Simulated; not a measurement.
# MgTe: what the fields show

The calculation's input:

```
crystal:
  lattice:
    - [4.6691883279, 0.0, 0.0]
    - [-2.3345941639, 4.043635707, 0.0]
    - [0.0, 0.0, 7.6041911399]
  atoms:
    - { symbol: Mg, position: [0.3333333333, 0.6666666667, -0.0006080485] }
    - { symbol: Mg, position: [0.6666666667, 0.3333333333, 0.4993919515] }
    - { symbol: Te, position: [0.3333333333, 0.6666666667, 0.3756080485] }
    - { symbol: Te, position: [0.6666666667, 0.3333333333, 0.8756080485] }
kpoints:
  mp_grid: { grid: [6, 6, 2] }
  band_path:
    path:
      - [0.0, 0.0, 0.0]
      - [0.5, 0.0, 0.0]
      - [0.3333333333, 0.3333333333, 0.0]
      - [0.0, 0.0, 0.5]
      - [0.5, 0.0, 0.5]
      - [0.3333333333, 0.3333333333, 0.5]
      - [-0.010417, 0.005208, 0.0]
    npoints: 1
hamiltonian:
  xc: hse06
scf:
  occupations: { method: fixed }
  n_extra_bands: 5
output:
  forces: true
  stress: true
  eigenvalues: true
  write_density: true
  write_potential: true
  elf: true
  volumetric_format: npy
```

Launched as:

```sh
dft run input.yaml --threads 4 --pin off --max-ram 4608MiB --backend cpu --events-out ev --progress --plain --runs-dir out
```

Below, planes, directions and counts refer to the conventional cell (a = 4.67 Å, b = 4.67 Å, c = 7.60 Å, α = 90.00°, β = 90.00°, γ = 120.00°).

Space group P6₃mc; started from the wurtzite prototype, which need not be the ambient phase; changed on purpose from its base cell (hydrostatic strain +2.0%).

These are results of DFT, HSE06, plane waves, PAW, not measurements.

In a PAW calculation such maps are meaningful between the atoms, not at the nuclei.

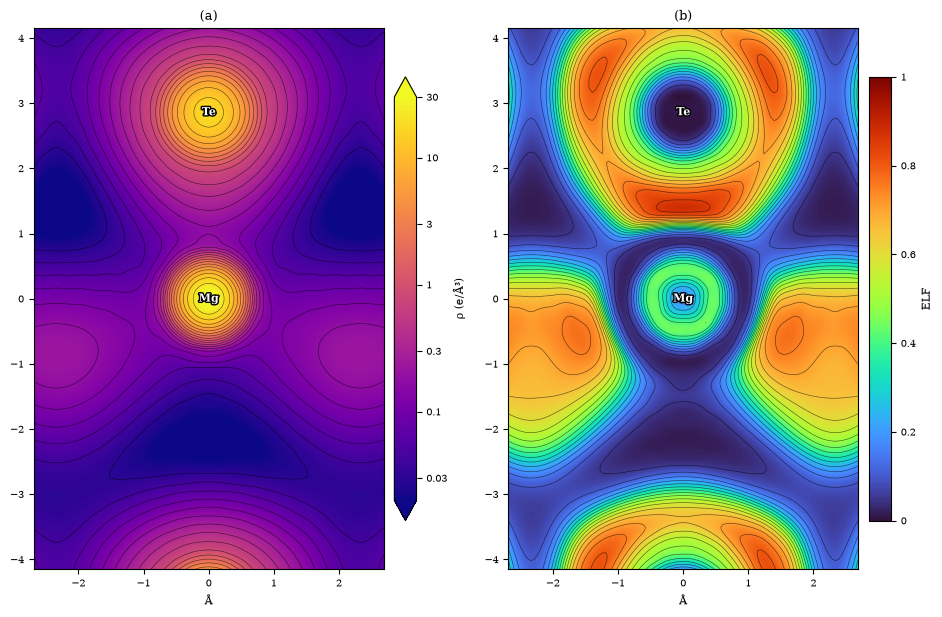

Figure 1. (a) valence electron density; (b) electron localisation function on the (100) plane of the conventional cell.

> Describe what can be read from this map.

- The plane passes through Mg and Te nuclei.
- Mg–Te (2.86 Å): ρ at the midpoint is about 0.29 e/Å³; the ELF peaks at about 0.90 in the valence shell of Te, 1.5 Å from its nucleus, and is about 0.90 at the midpoint.
- Between the atoms the lowest density in this plane is 0.01 e/Å³.

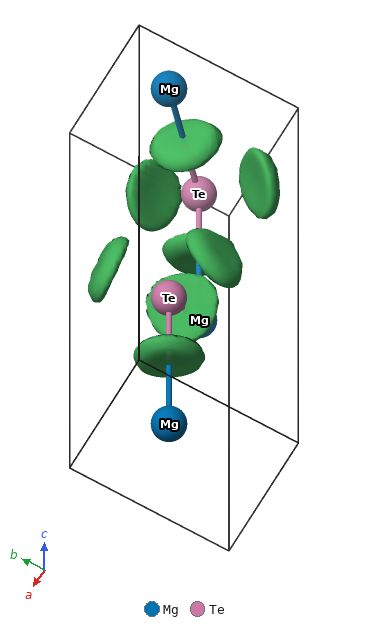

Figure 2. Isosurface of the electron localisation function at 0.8 (green), seen at an oblique angle. Core shells and regions of very low density are left out. Sticks mark near contacts.

> What do the ELF domains correspond to?

At this value the surface marks out eight lobes of the valence shell of Te pointing towards Mg (polar bonds), counted in one cell of 4 atoms. Any copies at cell faces, edges or corners count once.

> Does the calculation make it a metal, or give it a gap?

It is gapped, with a Kohn–Sham gap of 3.0 eV on the k-point mesh, an upper bound to the gap of this method.

Timing: the HSE06 single point behind this (4 atoms in its input) took 3.1 min (wall time) on 4 threads of Intel Xeon at 2.5 GHz (Skylake/Cascade Lake), with a peak memory of 2.2 GiB. The host was shared, and the program was a development build.
